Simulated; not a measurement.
**A series of single points on Te**

System: Te (P6/mmm, 3 atoms in the cell).
Method: DFT, RPBE, plane waves (420 eV) with PAW, scalar-relativistic, no spin polarisation.

The 5 runs differ only in the geometry, by an even scaling of the cell at fixed fractional positions.

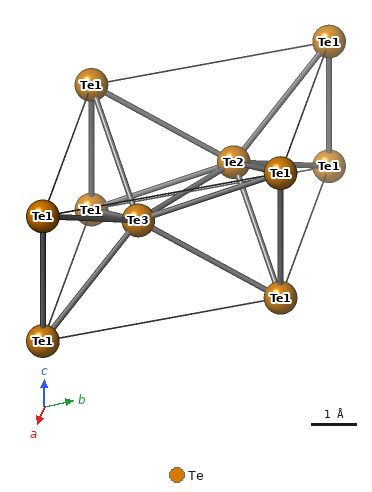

Figure 1. The structure of run 3 (ball-and-stick view of the cell of the calculation, seen at an oblique angle; atoms are numbered from 1 in the order of the input).

**Input of run 3**
```yaml
crystal:
  lattice:
    - [5.6791992605, 0.0, 0.0]
    - [-2.8395996303, 4.9183308328, 0.0]
    - [0.0, 0.0, 3.3342486144]
  atoms:
    - { symbol: Te, position: [0.0, 0.0, 0.0] }
    - { symbol: Te, position: [0.3333333333, 0.6666666667, 0.5] }
    - { symbol: Te, position: [0.6666666667, 0.3333333333, 0.5] }
hamiltonian:
  xc: rpbe
  pseudopotentials:
    kind: paw
    paw:
      Te: "pseudopotentials/Te.paw"
basis:
  ecutwfc: 420
  fft_grid_basis: typed
kpoints:
  mp_grid: { grid: [8, 8, 11], shift: [0, 0, 0] }
magnetization:
  spin_polarized: false
scf:
  occupations: { method: fermi_dirac, width: 0.1 }
  lower_state_search: "off"
output:
  stress: true
```

Run 2 differs from it as follows:
```diff
-    - [5.6791992605, 0.0, 0.0]
-    - [-2.8395996303, 4.9183308328, 0.0]
-    - [0.0, 0.0, 3.3342486144]
+    - [5.4517835218, 0.0, 0.0]
+    - [-2.7258917609, 4.7213830258, 0.0]
+    - [0.0, 0.0, 3.2007332054]
```

**Results, with one run withheld**

```tsv
run	volume per atom (Å³)	free energy per atom, from the lowest run given (meV)	pressure (GPa)
1	26.268	68.20	7.95
2	27.462	?	?
3	31.044	0.00	−1.83
4	32.238	18.63	−3.12
5	33.432	45.76	−4.12
```

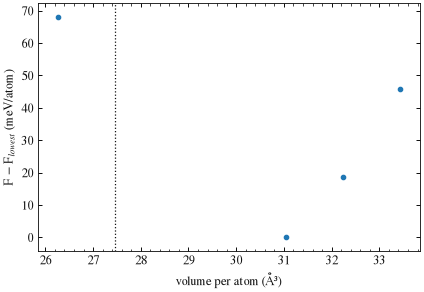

Figure 2. Free energy per atom of the runs given; the dotted line marks run 2.

What should run 2 give?

A quadratic polynomial in V^(−2/3) (the Birch–Murnaghan form), fitted to the 4 runs given, misses them by at most 0.25 meV per atom. With x = V^(−2/3) − 0.10237 Å⁻², it reads F = −4.3515 − 2963.4 x + 8.9692e+05 x² (meV per atom). At run 2 it gives 23.78 meV per atom, and the run itself gives 22.08. The slope of the fit gives a pressure −dF/dV of 4.48 GPa there, and the run prints 4.57 GPa. The two needn't agree exactly: the fit is approximate, and the printed stress is taken on a finite basis. The fit has its minimum at 29.807 Å³ per atom, where V d²F/dV² gives 46.4 GPa. Cell shape and fractional positions are held, so this is the stiffness under even scaling; the relaxed bulk modulus wasn't computed. So low a polynomial doesn't follow these energies more closely.

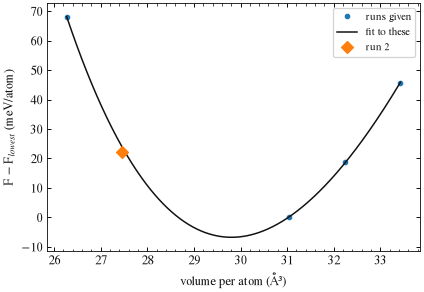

Figure 3. The fit and the withheld run.

**Output, shortened to warnings, some set-up lines, iterations and results (run 2)**
```
Basis set: ecut = 420 eV, 1601 PW (Γ)
Symmetry: 24 space group operations
k-points: 60 of 704
Initial density: superposition of atomic densities (neutral atoms: chi_scale 0, normalization atom), corrected by the library's trained network
[...]
SCF iter   1: F=—  HF=-20965.231467 eV  |F-HF|=—  |Δ(HF+E_count)|=         —  Δρ=2.33e-3  dr2=2.81e-3  ethr=1.77e-3  ⟨swp⟩=6.8  Hψ=7269  notcnv=0
SCF iter   2: F=—  HF=-20965.229505 eV  |F-HF|=—  |Δ(HF+E_count)|=   1.96e-3  Δρ=1.32e-3  dr2=1.20e-3  ethr=5.86e-6  ⟨swp⟩=2.0  Hψ=3492  notcnv=0
SCF iter   3: F=—  HF=-20965.229885 eV  |F-HF|=—  |Δ(HF+E_count)|=   3.80e-4  Δρ=5.29e-4  dr2=2.08e-4  ethr=2.51e-6  ⟨swp⟩=2.0  Hψ=2017  notcnv=0
SCF iter   4: F=—  HF=-20965.229935 eV  |F-HF|=—  |Δ(HF+E_count)|=   4.96e-5  Δρ=9.33e-5  dr2=8.32e-6  ethr=4.33e-7  ⟨swp⟩=2.0  Hψ=2220  notcnv=0
SCF iter   5: F=—  HF=-20965.229934 eV  |F-HF|=—  |Δ(HF+E_count)|=   3.62e-7  Δρ=4.42e-5  dr2=1.72e-6  ethr=1.73e-8  ⟨swp⟩=2.5  Hψ=3209  notcnv=0
SCF iter   6: F=—  HF=-20965.229935 eV  |F-HF|=—  |Δ(HF+E_count)|=   5.74e-7  Δρ=1.04e-5  dr2=1.65e-7  ethr=3.58e-9  ⟨swp⟩=2.0  Hψ=2257  notcnv=0
SCF iter   7: F=-20965.229935 eV  HF=-20965.229935 eV  |F-HF|=2.64e-9  |Δ(HF+E_count)|=   9.26e-9  Δρ=3.11e-6  dr2=8.58e-9  ethr=2.08e-10  ⟨swp⟩=4.9  Hψ=5518  notcnv=0
SCF 1 converged in 7 iterations: F = -20965.229935 eV  dr2 = 8.58e-9
SCF converged after 7 iterations
Free energy (F): -20965.229935 eV
Harris-Foulkes:  -20965.229935 eV  (|F-HF|=2.64e-9)
Internal energy: -20965.154986 eV  (E = F + TS)
E sigma→0 (E₀):  -20965.192460 eV
Entropy (-TS):   -0.074949 eV (-24.983 meV/atom)
Fermi energy:    12.043161 eV
--- Per-component energies (eV) ---
  E_band       = -649.565388
  E_kinetic    = 541.074729
  E_local      = -2993.086541  (includes V_loc(G=0)·N_el)
  E_nonlocal   = -934.758175
  E_hartree    = 2092.491495
  E_xc         = -373.545820
  E_vxc        = -312.460015  (∫ρ·V_xc dr)
  E_paw        = -14011.907718  (= ΣΔE_a)
  E_vpaw       = -1135.316662  (= ΣTr[D̂ρ^β])
  E_aug_tail   = -0.000604  (compensation charges beyond the density's cutoff)
  E_ewald      = -5285.305399
  E_core_change = -0.116953  (= ΣΔE_core)
  E_smearing   = -0.074949  (= −TS)
  E_closure    = -0.000000  (closes the sum)
  Σ components = -20965.229935   (vs F -20965.229935, Δ=0.00e0)
--- Stress (GPa, compression-positive) ---
        5.286851       0.000000       0.000000
       -0.000000       5.286851       0.000000
        0.000000       0.000000       3.122398
  P = ⅓ Tr σ = 4.5654 GPa (45.654 kbar)
```

Time and hardware: 5 timed runs behind this (RPBE equation of state; inputs of 3 atoms) took 3.6 to 3.9 s of wall time each (median 3.7 s), on 2 threads (processor not recorded). The program was a development build.
